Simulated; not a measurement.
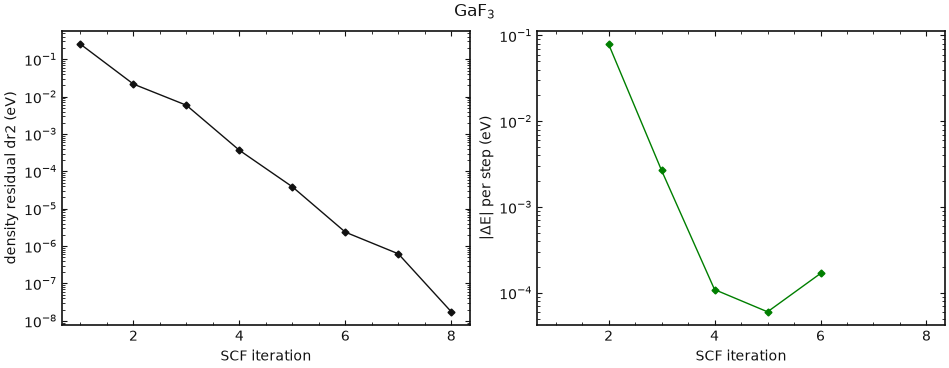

The plot shows the SCF iterations of a calculation: density residual dr2, step-to-step change of the Harris–Foulkes energy. Energy differences below 3 × 10⁻⁶ eV aren't drawn. The starting density is a sum of atomic densities corrected by a trained network.

GaF₃ (12 atoms in the cell), run with an electronic-structure code.

```
crystal:
  lattice:
    - [3.8185281, 0.0, 0.0]
    - [0.0, 6.3117961, 0.0]
    - [0.0, 0.0, 7.5181572]
  atoms:
    - { symbol: Ga, position: [0.0, 0.0, 0.247758] }
    - { symbol: Ga, position: [0.0, 0.0, 0.752242] }
    - { symbol: Ga, position: [0.0, 0.5, 0.0] }
    - { symbol: F, position: [0.5, 0.0, 0.260527] }
    - { symbol: F, position: [0.0, 0.0, 0.0] }
    - { symbol: F, position: [0.0, 0.0, 0.5] }
    - { symbol: F, position: [0.0, 0.697205, 0.2031] }
    - { symbol: F, position: [0.0, 0.302795, 0.2031] }
    - { symbol: F, position: [0.5, 0.0, 0.739473] }
    - { symbol: F, position: [0.0, 0.697205, 0.7969] }
    - { symbol: F, position: [0.0, 0.302795, 0.7969] }
    - { symbol: F, position: [0.5, 0.5, 0.0] }
basis:
  ecutwfc: 420
kpoints:
  mp_grid: { grid: [1, 1, 1] }
hamiltonian:
  xc: pbesol
scf:
  occupations: { method: gaussian, width: 0.02 }
  max_iter: 80
output:
  forces: true
  eigenvalues: true
  stress: true
```

Command:
```bash
dft run input.yaml --threads 4 --pin off --max-ram 8192MiB --backend cpu --events-out ev --progress --plain --runs-dir out
```

**Was self-consistency reached?**

It converged, after 8 iterations. The residual falls at every step. From the first spectrum the program read the system as an insulator and chose the Resta preconditioner.

**Is anything amiss with this input?**

The input holds a fault (one k-point for a small cell). The SCF closed all the same, which doesn't make the results meaningful for the real system.

The run behind this (12 atoms in its input) took 0.69 s on 4 threads of Arm Neoverse V1, with a peak memory of 0.33 GiB. The host was shared, so the time is rough. The program was a development build.
